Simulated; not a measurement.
Consider LiB.

Input

```
crystal:
  lattice:
    - [3.6503756511, 0.0, 0.0]
    - [-1.8251878256, 3.1613180472, 0.0]
    - [0.0, 0.0, 8.6823829643]
  atoms:
    - { symbol: Li, position: [0.0, 0.0, 0.0] }
    - { symbol: B, position: [0.6666666667, 0.3333333333, 0.0927822658] }
    - { symbol: Li, position: [0.3333333333, 0.6666666667, 0.1609648247] }
    - { symbol: B, position: [0.0, 0.0, 0.25] }
    - { symbol: Li, position: [0.6666666667, 0.3333333333, 0.3390351753] }
    - { symbol: B, position: [0.3333333333, 0.6666666667, 0.4072177342] }
    - { symbol: Li, position: [0.0, 0.0, 0.5] }
    - { symbol: B, position: [0.3333333333, 0.6666666667, 0.5927822658] }
    - { symbol: Li, position: [0.6666666667, 0.3333333333, 0.6609648247] }
    - { symbol: B, position: [0.0, 0.0, 0.75] }
    - { symbol: Li, position: [0.3333333333, 0.6666666667, 0.8390351753] }
    - { symbol: B, position: [0.6666666667, 0.3333333333, 0.9072177342] }
basis:
  ecutwfc: 420
kpoints:
  mp_grid: { grid: [21, 21, 8] }
hamiltonian:
  xc: pbe
scf:
  occupations: { method: gaussian, width: 0.1 }
output:
  forces: true
  stress: true
  eigenvalues: true
  write_density: true
  write_potential: true
  elf: true
  volumetric_format: npy
```

Command:

```sh
dft run input.yaml --threads 1 --pin off --max-ram 2560MiB --backend cpu --events-out ev --progress --plain --runs-dir out
```

Below, planes, directions and counts refer to the conventional cell (a = 3.65 Å, b = 3.65 Å, c = 8.68 Å, α = 90.00°, β = 90.00°, γ = 120.00°).

Space group P6₃/mmc; a generated structure, not necessarily the stable one.

Level of theory: DFT PBE, scalar-relativistic, plane waves, PAW.

**Predict the valence pseudo-density and electron localisation function between the atoms.**

B–B (1.61 Å): ρ at the midpoint is about 1.1 e/Å³; the ELF peaks at about 0.90 between the atoms.
Li–B (2.14 Å): the density is about 0.26 e/Å³ at the midpoint; the ELF peaks at about 0.80 in the valence shell of B, 0.9 Å from its nucleus, and is about 0.60 at the midpoint.

**Does the calculation give a band gap?**

It has no gap at the Fermi level at this level of theory.

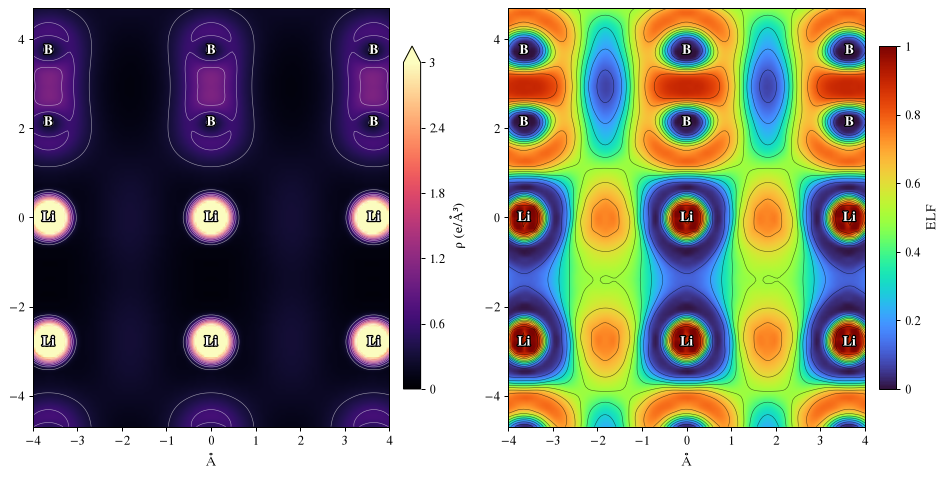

Computed valence pseudo-density and electron localisation function on the (100) plane of the conventional cell, in this order. 

Core electrons are frozen (PAW), and the valence fields are smoothed inside the atomic spheres.

Timing: the PBE single point behind this (12 atoms in its input) took 50 s on one thread of Arm Neoverse V1, with a peak memory of 0.72 GiB. The host was shared with other jobs. The program was a development build.
